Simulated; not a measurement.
# YbP: density-of-states calculation (part 2 of 3)

YbP (2 atoms in the cell); DFT PBE+U by linear response, scalar-relativistic, plane waves, PAW, spin-polarised; cutoff 420 eV, 8×8×8 k-mesh, Gaussian smearing of 0.05 eV, collinear spins. It belongs to a series of runs on one base structure; here: U by linear-response.

Geometry of the input (Å; fractional positions):
```
0.0000  2.7758  2.7758
2.7758  0.0000  2.7758
2.7758  2.7758  0.0000
Yb 0.5000  0.5000  0.5000
P  0.0000  0.0000  0.0000
```

**Output, continued**
```
SCF iter   1: F=—  HF=-14551.801965 eV  |F-HF|=—  |Δ(HF+E_count)|=         —  Δρ=4.33e-2 (↑4.33e-2 ↓2.13e-2)  dr2=8.85e-1  dr2_m=3.11e-1  M=0.427 μB ∫|m|=0.427 μB  β_m=0.30  ethr=3.01e-3  ⟨swp⟩=1.0  Hψ=7078  notcnv=0
preconditioner: auto → Kerker (q_TF=auto, 2.557 Å⁻¹)  [metal: Δε(μ)=0.006 eV  Ē_g=11.546 eV  σ=0.050 eV  W_gap=0.07  n_scr=14 (ndim 8)  ℏωp=29.5 eV  f_vac=0.000  D(μ)=4.03/eV (n_scr^D=58)]
spin=Collinear: Kerker preconditioning applied to the charge; magnetization (m = ρ↑ − ρ↓) channel mixes plain (no charge-response kernel on spin).
SCF iter   2: F=—  HF=-14551.896152 eV  |F-HF|=—  |Δ(HF+E_count)|=   9.42e-2  Δρ=5.37e-2 (↑2.54e-2 ↓5.37e-2)  dr2=4.51e-1  dr2_m=5.72e-1  M=0.174 μB ∫|m|=0.174 μB  β_m=0.30  ethr=3.01e-3  ⟨swp⟩=2.6  Hψ=1903  notcnv=0
preconditioner: auto → none  [insulator: Δε(μ)=0.061 eV  Ē_g=11.968 eV  σ=0.050 eV  W_gap=0.58  n_scr=14 (ndim 8)  ℏωp=29.5 eV  f_vac=0.000  D(μ)=1.82/eV (n_scr^D=14)  ε∞_Penn≈7.1]
SCF iter   3: F=—  HF=-14551.890719 eV  |F-HF|=—  |Δ(HF+E_count)|=   5.43e-3  Δρ=2.94e-2 (↑2.94e-2 ↓1.10e-2)  dr2=3.12e-1  dr2_m=1.27e-1  M=0.254 μB ∫|m|=0.254 μB  β_m=0.30  ethr=1.55e-3  ⟨swp⟩=3.1  Hψ=2571  notcnv=0  defer=21
SCF iter   4: F=—  HF=-14551.889993 eV  |F-HF|=—  |Δ(HF+E_count)|=   7.26e-4  Δρ=1.98e-2 (↑1.98e-2 ↓1.95e-2)  dr2=4.88e-3  dr2_m=1.50e-1  M=0.179 μB ∫|m|=0.179 μB  β_m=0.30  ethr=1.08e-3  ⟨swp⟩=2.4  Hψ=1806  notcnv=0  defer=23
SCF iter   5: F=—  HF=-14551.924659 eV  |F-HF|=—  |Δ(HF+E_count)|=   3.47e-2  Δρ=2.09e-2 (↑1.22e-2 ↓2.09e-2)  dr2=3.22e-2  dr2_m=1.06e-1  M=0.159 μB ∫|m|=0.159 μB  β_m=0.30  ethr=1.68e-5  ⟨swp⟩=2.3  Hψ=2313  notcnv=0  defer=23
SCF iter   6: F=—  HF=-14551.937231 eV  |F-HF|=—  |Δ(HF+E_count)|=   1.26e-2  Δρ=1.53e-2 (↑9.43e-3 ↓1.53e-2)  dr2=1.44e-2  dr2_m=5.97e-2  M=0.146 μB ∫|m|=0.146 μB  β_m=0.30  ethr=1.68e-5  ⟨swp⟩=2.2  Hψ=1920  notcnv=0  defer=23
SCF iter   7: F=—  HF=-14551.944441 eV  |F-HF|=—  |Δ(HF+E_count)|=   7.21e-3  Δρ=1.18e-2 (↑7.19e-3 ↓1.18e-2)  dr2=9.02e-3  dr2_m=3.51e-2  M=0.131 μB ∫|m|=0.131 μB  β_m=0.30  ethr=1.68e-5  ⟨swp⟩=1.6  Hψ=1556  notcnv=0  defer=24
SCF iter   8: F=—  HF=-14551.949176 eV  |F-HF|=—  |Δ(HF+E_count)|=   4.73e-3  Δρ=9.93e-3 (↑4.94e-3 ↓9.93e-3)  dr2=1.08e-2  dr2_m=2.15e-2  M=0.115 μB ∫|m|=0.115 μB  β_m=0.30  ethr=1.68e-5  ⟨swp⟩=1.0  Hψ=1095  notcnv=0  defer=24
Mixer restart at iter 8: flushing history
spin-set hold released at iteration 8 (site moments contracting): the magnetisation degrees of freedom join the quasi-Newton model from the next iteration; the mixer history was flushed
SCF iter   9: F=—  HF=-14551.953239 eV  |F-HF|=—  |Δ(HF+E_count)|=   4.06e-3  Δρ=7.80e-3 (↑7.80e-3 ↓2.05e-3)  dr2=1.49e-2  dr2_m=9.13e-3  M=0.116 μB ∫|m|=0.116 μB  β_m=0.35  ethr=1.68e-5  ⟨swp⟩=3.0  Hψ=2583  notcnv=0  defer=24
SCF iter  10: F=—  HF=-14551.964382 eV  |F-HF|=—  |Δ(HF+E_count)|=   1.11e-2  Δρ=1.13e-2 (↑1.86e-3 ↓1.13e-2)  dr2=6.34e-2  dr2_m=9.99e-3  M=0.083 μB ∫|m|=0.083 μB  β_m=0.09  ethr=1.68e-5  ⟨swp⟩=3.0  Hψ=3176  notcnv=0  defer=24  recentre
SCF iter  11: F=—  HF=-14551.951845 eV  |F-HF|=—  |Δ(HF+E_count)|=   1.25e-2  Δρ=4.10e-3 (↑3.83e-3 ↓4.10e-3)  dr2=3.51e-5  dr2_m=6.15e-3  M=0.091 μB ∫|m|=0.091 μB  β_m=0.16  ethr=1.68e-5  ⟨swp⟩=3.0  Hψ=2718  notcnv=0  defer=25
SCF iter  12: F=—  HF=-14551.953777 eV  |F-HF|=—  |Δ(HF+E_count)|=   1.93e-3  Δρ=1.60e-3 (↑7.78e-4 ↓1.60e-3)  dr2=2.30e-4  dr2_m=5.42e-4  M=0.058 μB ∫|m|=0.058 μB  β_m=0.63  ethr=1.21e-7  ⟨swp⟩=3.1  Hψ=3026  notcnv=0  defer=26
SCF iter  13: F=—  HF=-14551.953985 eV  |F-HF|=—  |Δ(HF+E_count)|=   2.08e-4  Δρ=7.35e-4 (↑6.67e-4 ↓7.35e-4)  dr2=6.58e-4  dr2_m=3.43e-5  M=0.035 μB ∫|m|=0.035 μB  β_m=0.82  ethr=1.21e-7  ⟨swp⟩=3.2  Hψ=2504  notcnv=0  defer=26
SCF iter  14: F=—  HF=-14551.954000 eV  |F-HF|=—  |Δ(HF+E_count)|=   1.44e-5  Δρ=2.58e-4 (↑1.47e-4 ↓2.58e-4)  dr2=3.87e-5  dr2_m=1.20e-5  M=0.020 μB ∫|m|=0.020 μB  β_m=0.86  ethr=1.21e-7  ⟨swp⟩=3.1  Hψ=2260  notcnv=0  defer=26
SCF iter  15: F=—  HF=-14551.954025 eV  |F-HF|=—  |Δ(HF+E_count)|=   2.50e-5  Δρ=1.18e-4 (↑1.18e-4 ↓8.51e-5)  dr2=3.77e-6  dr2_m=3.65e-6  M=0.011 μB ∫|m|=0.011 μB  β_m=0.93  ethr=1.21e-7  ⟨swp⟩=2.0  Hψ=1612  notcnv=0  defer=26
SCF iter  16: F=—  HF=-14551.954034 eV  |F-HF|=—  |Δ(HF+E_count)|=   9.18e-6  Δρ=6.51e-5 (↑5.87e-5 ↓6.51e-5)  dr2=1.58e-7  dr2_m=1.49e-6  M=0.006 μB ∫|m|=0.006 μB  β_m=0.96  ethr=1.30e-8  ⟨swp⟩=2.0  Hψ=1733  notcnv=0  defer=26
SCF iter  17: F=—  HF=-14551.954037 eV  |F-HF|=—  |Δ(HF+E_count)|=   3.05e-6  Δρ=2.58e-5 (↑2.58e-5 ↓9.46e-6)  dr2=2.02e-7  dr2_m=1.03e-7  M=0.001 μB ∫|m|=0.001 μB  β_m=0.98  ethr=3.45e-10  ⟨swp⟩=13.9  Hψ=10296  notcnv=0
iter 18 did not close the SCF: its close was put off for a magnetic moment that had not settled (scf_convergence_deferred on its scf_iter line)
SCF iter  18: F=-14551.954037 eV  HF=-14551.954037 eV  |F-HF|=1.20e-8  |Δ(HF+E_count)|=   6.80e-8  Δρ=2.55e-6 (↑2.40e-6 ↓2.55e-6)  dr2=9.51e-9  dr2_m=1.15e-10  M=0.000 μB ∫|m|=0.000 μB  β_m=0.99  ethr=3.45e-10  ⟨swp⟩=7.6  Hψ=8286  notcnv=0
SCF iter  19: F=-14551.954037 eV  HF=-14551.954037 eV  |F-HF|=2.00e-11  |Δ(HF+E_count)|=   1.13e-9  Δρ=2.32e-7 (↑1.83e-7 ↓2.32e-7)  dr2=2.36e-12  dr2_m=1.67e-11  M=-0.000 μB ∫|m|=0.000 μB  ethr=3.28e-11  ⟨swp⟩=6.3  Hψ=7101  notcnv=0
SCF 2 converged in 19 iterations: F = -14551.954037 eV  dr2 = 2.36e-12
  greatest PAW one-centre occupation: 0.996 electrons in one spin orbital (limit 2), on the Yb atom at site 0 (counted from 0), in its partial waves of l = 0
WARN: the starting moments were not kept: the SCF closed with an absolute magnetisation of 1.4e-5 μB, where they sum to 1 μB in size (1 site). That is at most 0.1 of that sum. Measured as dr2_m measures the in/out step, that magnetisation stands 4.0e-11 eV from none, at or under the dr2_threshold of 1.0e-7 eV: it is no larger than a step whose dr2_m would equal this threshold. The system may hold no moment; this SCF shows only that its start led to no more than that. To try another start: raise the starting moments (crystal.atoms[].spin, magnetization.per_species, magnetization.initial_magnetization, or on a non-collinear deck that types none of these the spinor_matrix: blocks that start its atoms; where the total moment is fixed, keep their sum and leave initial_magnetization as it is; typed ones take the place of any that the run laid by itself, positive ones on a crystal's lanthanoids without a Hubbard term where scf.initial_density.shell_occupations: [] is typed) or, if the notice of its spin-set hold's release reads "site moments contracting" or "site moments show no strong build", lengthen the hold (scf.mixing.spin_hold: { on: { confirm: 4 } }). Each may lead to a state that holds a moment.
LR-U result after 1 cycle(s), on the 2×2×2 q mesh at shift [0, 0, 0]:
  orbit [0]: n₀ = 13.5018, χ₀ = -1.7465 eV⁻¹, χ = -0.1227 eV⁻¹, U = 7.546 eV (written back: yes)
  q = [0.0000, 0.0000, 0.0000], weight 0.1250: sites [0] shifted on 29 pairs of k-points with 19 bands, 7 passes, the loops' stops and last bands leave some 3.1e-5 eV⁻¹ in χ
  q = [0.0000, 0.0000, -0.5000], weight 0.5000: sites [0] shifted on 65 pairs of k-points with 19 bands, 9 passes, the loops' stops and last bands leave some 4.2e-5 eV⁻¹ in χ
  q = [0.0000, -0.5000, -0.5000], weight 0.3750: sites [0] shifted on 59 pairs of k-points with 19 bands, 9 passes, the loops' stops and last bands leave some 3.7e-5 eV⁻¹ in χ
iter 1 solved again at ethr=1.73e-3 eV; its pass at ethr=3.10e-3 eV (dr2=5.01e-1 eV) is discarded
SCF iter   1: F=—  HF=-14551.689936 eV  |F-HF|=—  |Δ(HF+E_count)|=         —  Δρ=4.29e-2 (↑4.29e-2 ↓3.36e-2)  dr2=5.08e-1  dr2_m=5.06e-1  M=0.276 μB ∫|m|=0.276 μB  β_m=0.30  ethr=1.73e-3  ⟨swp⟩=1.0  Hψ=7087  notcnv=0
preconditioner: auto → Kerker (q_TF=auto, 2.557 Å⁻¹)  [metal: Δε(μ)=0.016 eV  Ē_g=11.678 eV  σ=0.050 eV  W_gap=0.18  n_scr=14 (ndim 8)  ℏωp=29.5 eV  f_vac=0.000  D(μ)=2.65/eV (n_scr^D=26)]
spin=Collinear: Kerker preconditioning applied to the charge; magnetization (m = ρ↑ − ρ↓) channel mixes plain (no charge-response kernel on spin).
SCF iter   2: F=—  HF=-14551.773821 eV  |F-HF|=—  |Δ(HF+E_count)|=   8.39e-2  Δρ=4.34e-2 (↑2.79e-2 ↓4.34e-2)  dr2=2.68e-1  dr2_m=4.63e-1  M=0.181 μB ∫|m|=0.181 μB  β_m=0.30  ethr=1.73e-3  ⟨swp⟩=2.6  Hψ=1733  notcnv=0
preconditioner: auto → none  [insulator: Δε(μ)=0.051 eV  Ē_g=11.890 eV  σ=0.050 eV  W_gap=0.51  n_scr=14 (ndim 8)  ℏωp=29.5 eV  f_vac=0.000  D(μ)=1.89/eV (n_scr^D=14)  ε∞_Penn≈7.2]
SCF iter   3: F=—  HF=-14551.817129 eV  |F-HF|=—  |Δ(HF+E_count)|=   4.33e-2  Δρ=2.79e-2 (↑2.79e-2 ↓1.54e-2)  dr2=1.68e-1  dr2_m=1.64e-1  M=0.216 μB ∫|m|=0.216 μB  β_m=0.30  ethr=9.24e-4  ⟨swp⟩=3.0  Hψ=2554  notcnv=0  defer=21
SCF iter   4: F=—  HF=-14551.838112 eV  |F-HF|=—  |Δ(HF+E_count)|=   2.10e-2  Δρ=1.98e-2 (↑1.88e-2 ↓1.98e-2)  dr2=5.15e-3  dr2_m=1.44e-1  M=0.172 μB ∫|m|=0.172 μB  β_m=0.30  ethr=5.81e-4  ⟨swp⟩=2.6  Hψ=1922  notcnv=0  defer=24
SCF iter   5: F=—  HF=-14551.871035 eV  |F-HF|=—  |Δ(HF+E_count)|=   3.29e-2  Δρ=2.01e-2 (↑1.17e-2 ↓2.01e-2)  dr2=2.92e-2  dr2_m=9.84e-2  M=0.142 μB ∫|m|=0.142 μB  β_m=0.30  ethr=1.78e-5  ⟨swp⟩=2.5  Hψ=2712  notcnv=0  defer=25
SCF iter   6: F=—  HF=-14551.880801 eV  |F-HF|=—  |Δ(HF+E_count)|=   9.77e-3  Δρ=1.35e-2 (↑9.70e-3 ↓1.35e-2)  dr2=6.32e-3  dr2_m=5.27e-2  M=0.132 μB ∫|m|=0.132 μB  β_m=0.30  ethr=1.78e-5  ⟨swp⟩=2.3  Hψ=1981  notcnv=0  defer=25
SCF iter   7: F=—  HF=-14551.887745 eV  |F-HF|=—  |Δ(HF+E_count)|=   6.94e-3  Δρ=1.01e-2 (↑7.59e-3 ↓1.01e-2)  dr2=2.74e-3  dr2_m=3.05e-2  M=0.117 μB ∫|m|=0.117 μB  β_m=0.30  ethr=1.78e-5  ⟨swp⟩=1.5  Hψ=1368  notcnv=0  defer=25
SCF iter   8: F=—  HF=-14551.891886 eV  |F-HF|=—  |Δ(HF+E_count)|=   4.14e-3  Δρ=8.01e-3 (↑5.63e-3 ↓8.01e-3)  dr2=2.55e-3  dr2_m=1.82e-2  M=0.103 μB ∫|m|=0.103 μB  β_m=0.30  ethr=9.45e-6  ⟨swp⟩=1.0  Hψ=1166  notcnv=0  defer=25
Mixer restart at iter 8: flushing history
spin-set hold released at iteration 8 (site moments contracting): the magnetisation degrees of freedom join the quasi-Newton model from the next iteration; the mixer history was flushed
SCF iter   9: F=—  HF=-14551.894427 eV  |F-HF|=—  |Δ(HF+E_count)|=   2.54e-3  Δρ=6.18e-3 (↑6.18e-3 ↓3.81e-3)  dr2=2.37e-3  dr2_m=9.72e-3  M=0.096 μB ∫|m|=0.096 μB  β_m=0.54  ethr=8.80e-6  ⟨swp⟩=2.2  Hψ=2068  notcnv=0  defer=25
SCF iter  10: F=—  HF=-14551.905250 eV  |F-HF|=—  |Δ(HF+E_count)|=   1.08e-2  Δρ=8.54e-3 (↑1.88e-3 ↓8.54e-3)  dr2=4.08e-2  dr2_m=4.94e-3  M=0.068 μB ∫|m|=0.068 μB  β_m=0.30  ethr=8.17e-6  ⟨swp⟩=3.0  Hψ=2872  notcnv=0  defer=25  recentre
SCF iter  11: F=—  HF=-14551.896533 eV  |F-HF|=—  |Δ(HF+E_count)|=   8.72e-3  Δρ=2.40e-3 (↑2.31e-3 ↓2.40e-3)  dr2=9.53e-6  dr2_m=2.17e-3  M=0.063 μB ∫|m|=0.063 μB  β_m=0.54  ethr=8.17e-6  ⟨swp⟩=3.0  Hψ=2963  notcnv=0  defer=25
SCF iter  12: F=—  HF=-14551.897302 eV  |F-HF|=—  |Δ(HF+E_count)|=   7.69e-4  Δρ=3.34e-4 (↑2.38e-4 ↓3.34e-4)  dr2=4.89e-5  dr2_m=2.30e-5  M=0.028 μB ∫|m|=0.028 μB  β_m=0.77  ethr=3.29e-8  ⟨swp⟩=3.1  Hψ=2711  notcnv=0  defer=25
SCF iter  13: F=—  HF=-14551.897370 eV  |F-HF|=—  |Δ(HF+E_count)|=   6.86e-5  Δρ=1.55e-4 (↑1.55e-4 ↓1.03e-4)  dr2=4.77e-6  dr2_m=6.25e-6  M=0.015 μB ∫|m|=0.015 μB  β_m=0.81  ethr=3.29e-8  ⟨swp⟩=2.2  Hψ=1908  notcnv=0  defer=25
SCF iter  14: F=—  HF=-14551.897385 eV  |F-HF|=—  |Δ(HF+E_count)|=   1.45e-5  Δρ=9.89e-5 (↑6.66e-5 ↓9.89e-5)  dr2=1.38e-6  dr2_m=2.43e-6  M=0.009 μB ∫|m|=0.009 μB  β_m=0.89  ethr=1.64e-8  ⟨swp⟩=2.8  Hψ=2113  notcnv=0  defer=25
SCF iter  15: F=—  HF=-14551.897391 eV  |F-HF|=—  |Δ(HF+E_count)|=   6.23e-6  Δρ=4.17e-5 (↑4.17e-5 ↓2.95e-5)  dr2=1.70e-7  dr2_m=4.84e-7  M=0.004 μB ∫|m|=0.004 μB  β_m=0.95  ethr=4.75e-9  ⟨swp⟩=3.0  Hψ=2396  notcnv=0  defer=25
iter 16 did not close the SCF: its close was put off for a magnetic moment that had not settled (scf_convergence_deferred on its scf_iter line)
SCF iter  16: F=-14551.897393 eV  HF=-14551.897393 eV  |F-HF|=2.40e-8  |Δ(HF+E_count)|=   1.39e-6  Δρ=3.39e-6 (↑1.30e-6 ↓3.39e-6)  dr2=1.09e-8  dr2_m=6.43e-10  M=-0.000 μB ∫|m|=0.000 μB  β_m=0.86  ethr=3.45e-10  ⟨swp⟩=13.8  Hψ=10098  notcnv=0
iter 17 did not close the SCF: its close was put off for a magnetic moment that had not settled (scf_convergence_deferred on its scf_iter line)
SCF iter  17: F=-14551.897393 eV  HF=-14551.897393 eV  |F-HF|=2.55e-10  |Δ(HF+E_count)|=   2.99e-9  Δρ=1.02e-6 (↑1.02e-6 ↓5.23e-7)  dr2=1.78e-10  dr2_m=2.18e-10  M=-0.000 μB ∫|m|=0.000 μB  β_m=0.93  ethr=3.75e-11  ⟨swp⟩=6.5  Hψ=7200  notcnv=0
SCF iter  18: F=-14551.897393 eV  HF=-14551.897393 eV  |F-HF|=2.36e-11  |Δ(HF+E_count)|=  6.51e-10  Δρ=1.31e-7 (↑1.30e-7 ↓1.31e-7)  dr2=1.22e-12  dr2_m=6.48e-12  M=-0.000 μB ∫|m|=0.000 μB  ethr=1.00e-12  ⟨swp⟩=5.5  Hψ=6406  notcnv=0
SCF 3 converged in 18 iterations: F = -14551.897393 eV  dr2 = 1.22e-12
the starting moments were not kept: the SCF closed with an absolute magnetisation of 1.4e-5 μB, where they sum to 1 μB in size (1 site). That is at most 0.1 of that sum. Measured as dr2_m measures the in/out step, that magnetisation stands 2.5e-11 eV from none, at or under the dr2_threshold of 1.0e-7 eV: it is no larger than a step whose dr2_m would equal this threshold.
the Hubbard parameters are measured once more, on what the state that the run had ended on becomes at their starting values: an SCF that set out from it there kept its magnetic order and closed elsewhere than the state measured on first. The run's SCF is made again at these parameters
SCF converged after 18 iterations
Magnetization: -0.0000 μB (14.5000 up, 14.5000 down)
Absolute magnetization: 0.0000 μB (∫|ρ↑−ρ↓|, with the PAW one-centre terms)
Spin contamination: 0.0000 ħ² per cell (⟨S²⟩ above its minimum at these occupations)
Per-site moments (μB) at R_I (Å): [(-3.199436405466164e-6, 1.1449974913162502), (-5.445418940232534e-6, 1.1449974913162502)]
Free energy (F): -14551.897393 eV
Harris-Foulkes:  -14551.897393 eV  (|F-HF|=2.36e-11)
Internal energy: -14551.893893 eV  (E = F + TS)
E sigma→0 (E₀):  -14551.895643 eV
Entropy (-TS):   -0.003499 eV (-1.750 meV/atom)
Fermi energy:    10.831322 eV
--- Per-component energies (eV) ---
  E_band       = 45.483849
  E_kinetic    = 431.211599
  E_local      = -6248.487193  (includes V_loc(G=0)·N_el)
  E_nonlocal   = 584.525023
  E_hartree    = 2744.909112
  E_xc         = -227.438905
  E_vxc        = -267.661470  (∫ρ·V_xc dr)
  E_hubbard    = 0.653780  (on-site DFT+U / exact-exchange correction)
  E_vhub       = -50.846632  (the Hubbard potential's part of the band-sum identity)
  E_paw        = -7924.428064  (= ΣΔE_a)
  E_vpaw       = 106.924400  (= ΣTr[D̂ρ^β])
  E_aug_tail   = 0.000006  (compensation charges beyond the density's cutoff)
  E_ewald      = -3912.839250
  E_smearing   = -0.003499  (= −TS)
  E_closure    = -0.000000  (closes the sum)
  Σ components = -14551.897393   (vs F -14551.897393, Δ=0.00e0)
--- Forces (eV/Å), atoms counted from 1 ---
  atom   1  Yb     0.00000000    -0.00000000     0.00000000
  atom   2  P     -0.00000000     0.00000000    -0.00000000
  max |Σ_I F_I| component: 7.39e-29 eV/Å
--- Stress (GPa, compression-positive) ---
        6.683140      -0.000000       0.000000
        0.000000       6.683140       0.000000
        0.000000      -0.000000       6.683140
  P = ⅓ Tr σ = 6.6831 GPa (66.831 kbar)
--- Band table (eV; the first three rows and the last of 58) ---
  k-point 0 ↑: bands = ["-38.0234", "-10.4368", "-10.4368", "-10.4368", "0.8509", "9.2557", "9.2557", "9.2557", "9.3752", "9.5317", "9.5317", "9.5317", "12.5744", "12.5744", "12.5744", "14.4540", "14.4540", "14.4540", "15.4746"]
  k-point 1 ↑: bands = ["-38.0221", "-10.4827", "-10.4409", "-10.4409", "1.0686", "9.1715", "9.2732", "9.2732", "9.3858", "9.5137", "9.5137", "9.5323", "11.4905", "11.9464", "11.9464", "14.7503", "14.8336", "14.8336", "16.3374"]
  k-point 2 ↑: bands = ["-38.0190", "-10.5903", "-10.4507", "-10.4507", "1.6491", "8.7336", "9.3321", "9.3321", "9.4080", "9.4735", "9.4735", "9.5338", "10.1538", "11.0158", "11.0158", "15.0676", "15.7276", "15.7276", "18.1315"]
  k-point 28 ↓: bands = ["-38.0121", "-10.6043", "-10.6043", "-10.5443", "2.4505", "8.8904", "9.2580", "9.2580", "9.5050", "9.5371", "9.5371", "9.6115", "9.7185", "9.7185", "10.0533", "15.9022", "15.9022", "16.6023", "19.1142"]
Occupation matrices written to [file]
--- Löwdin populations: 2 sites ---
  site symbol       q [e]    m [muB]
     0     Yb     24.1168    -0.0000
     1      P      4.8516    -0.0000
  spilling = 0.001089 (of n_electrons = 29.000000)
--- Occupation matrices: 1 shell (run DFT+U table (all-electron-ortho-atomic); ε = 3.02e-5) ---
  Yb0 f_4F: site group Oh (m-3m)
  Yb0 f_4F up     Tr n = 6.9117  λ = 0.978 0.978 0.978 0.994 0.994 0.994 0.998  [3× z3 0.33 (T1u 1.00) T1u(1.00) | 3× z(x2-y2) 0.33 (T2u 1.00) T2u(1.00) | xyz 1.00 (A2u 1.00) A2u(1.00)]
  Yb0 f_4F dn     Tr n = 6.9117  λ = 0.978 0.978 0.978 0.994 0.994 0.994 0.998  [3× z3 0.33 (T1u 1.00) T1u(1.00) | 3× z(x2-y2) 0.33 (T2u 1.00) T2u(1.00) | xyz 1.00 (A2u 1.00) A2u(1.00)]
  Tr n, λ and their labels are of the run-group-symmetrised matrices; stabiliser: 96 of 96 elements of G0×{1,Θ} (closed), max defect 1.3e-6 at τ = 6.4e-6
```

**File populations.tsv**
```
# site	symbol	l	j	q_up	q_dn
# orbitals = lowdin
# n_electrons = 29.000000
# spilling = 0.001089
# projection_atom_Yb: [Kr 4d10] 4f14 5s2 5p6 5d0 6s2
# projection_atom_P: [Ne] 3s2 3p3
0	Yb	0_5S	-	0.978501	0.978501
0	Yb	0_6S	-	0.182305	0.182305
0	Yb	1_5P	-	2.987139	2.987140
0	Yb	2_5D	-	0.985039	0.985043
0	Yb	3_4F	-	6.925430	6.925432
1	P	0_3S	-	0.653406	0.653406
1	P	1_3P	-	1.772387	1.772396
```

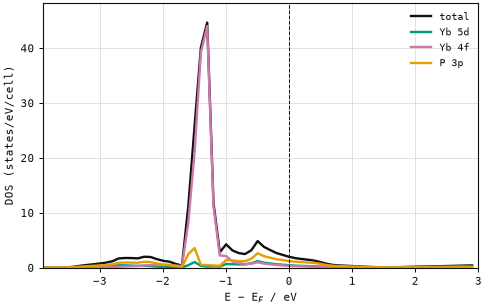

Density of states (projected on Löwdin-orthogonalised atomic shells), with energies from the Fermi level. There are states at the Fermi level: a metal at this level of theory.

Run time: the run behind this (2 atoms in its input) needed 36 s of wall time on 4 threads of Arm Neoverse V2, with a peak memory of 0.55 GiB. The command was `dft run input.yaml --threads 4 --pin off --max-ram 6144MiB --backend cpu --events-out ev --progress --plain --runs-dir out`. The host was shared, so the time is rough. The program was a development build.
